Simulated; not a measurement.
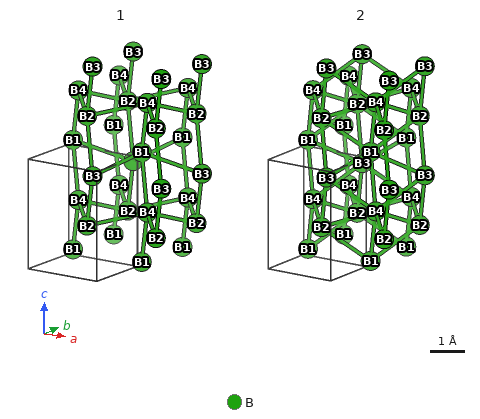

Two geometries of crystalline B (built on the alpha-gallium_64 type) (coarse preliminary run), drawn at one scale. One is the start of a relaxation, the other its converged end. Style: ball-and-stick. Shown: the cell of the calculation, repeated 2 × 2 × 2 with one cell outlined, slightly off an axis.

These are results of DFT PBEsol, scalar-relativistic, plane waves, PAW, not measurements. Settings: plane-wave cutoff 420 eV; k-point mesh 6 × 6 × 6; occupations gaussian; smearing width 0.1 eV; no spin polarisation; cell and atoms relaxed; force threshold 0.04 eV/Å; at most 70 steps.

Q: Which one is relaxed?

A: Structure 2 is the relaxed one. Case: alpha-gallium type (Cmce, No. 64). The largest moves relative to the cell, 0.043 Å, are those of B1, B2, B3 and B4. B3 goes along [−1 1 −3]. The volume changes by −14.2 %, with a = b 3.209 → 3.031 Å (−5.5 %), c 3.265 → 3.249 Å (−0.5 %), γ 118.9° → 122.2°. Near-neighbour distances that change, for instance: B1–B2 1.978 → 1.797 Å, B1–B3 2.021 → 1.863 Å, B1–B4 1.956 → 1.903 Å. Among the angles between lasting bonds that change: B3–B1–B4 106.5° → 102.0°, B3–B1–B4 85.3° → 89.4°, B4–B1–B4 113.1° → 117.2°. The space group stays Cmce (No. 64). After 4 accepted moves (5 points after the start) the energy has fallen by 0.641 eV per cell of the calculation. The largest force component goes from 0.68 to 0.016 eV/Å. The pressure goes from −28.77 to −0.22 GPa. The SCF was repeated once at an unchanged geometry on a basis and grid sized afresh for the cell, which shifted the energy by 3.8 meV per cell of the calculation at most. The run took about 6 core-seconds on a shared host.
